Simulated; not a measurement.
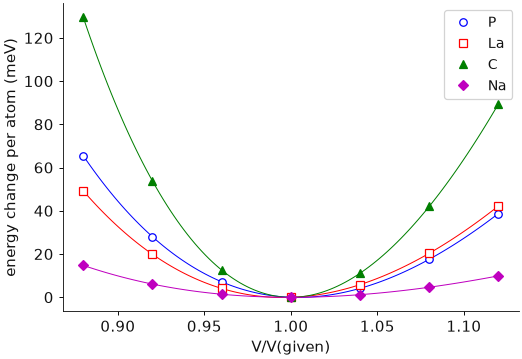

**Figure.** Energy change per atom against V/V(given), with one curve for each element, for C, La, Na and P (all in space group P6_3/mmc (No. 194)).

Settings that differ: P: k mesh 15×15×4, smearing width 0.1 eV; La: k mesh 12×12×4, smearing width 0.1 eV; C: k mesh 14×14×3, smearing width 0.05 eV; Na: k mesh 13×13×4, smearing width 0.1 eV; V(given) differs: P 16.97 Å³/atom, La 40.10 Å³/atom, C 15.87 Å³/atom, Na 37.39 Å³/atom.

The fitted equilibrium volumes, smallest first, are C 15.87, P 17.04, Na 37.39, La 39.92 Å³/atom. The fitted bulk moduli, smallest first, are Na 7, La 25, P 65, C 150 GPa.

Computed with an electronic-structure code: plane-wave DFT, scalar-relativistic PAW made under PBE with cores redone for the functional, no dispersion; the given relaxed cell is scaled uniformly, energy at zero smearing counts from the unscaled cell, pressure at the given Fermi-Dirac smearing is positive in compression. Level: BLYP, no spin polarisation.

- wave cutoff: 420 eV

Note: bonds stretch with the cell, so the curve is stiffer than the relaxed crystal (C); no dispersion: the cell expands far past the measured one (C).

One of the inputs:
```
crystal:
  lattice:
    - [2.3706183694, 0.0, 0.0]
    - [-1.1853091847, 2.0530157306, 0.0]
    - [0.0, 0.0, 11.4758794332]
  atoms:
    - { symbol: C, position: [0.0, 0.0, 0.25] }
    - { symbol: C, position: [1.0, 1.0, 0.75] }
    - { symbol: C, position: [0.3333333333, 0.6666666667, 0.25] }
    - { symbol: C, position: [0.6666666667, 0.3333333333, 0.75] }
hamiltonian:
  xc: blyp
  pseudopotentials:
    kind: paw
    paw:
      C: "pseudopotentials/C.paw"
basis:
  ecutwfc: 420
  fft_grid_basis: typed
kpoints:
  mp_grid: { grid: [14, 14, 3], shift: [0, 0, 0] }
magnetization:
  spin_polarized: false
scf:
  occupations: { method: fermi_dirac, width: 0.05 }
output:
  stress: true
```

Time and hardware: 28 timed runs behind this (BLYP equation of state; inputs of 4 atoms) took 1 to 8.5 s of wall time each (median 3.5 s), on 2 to 4 threads (processor not recorded). The program was a development build.
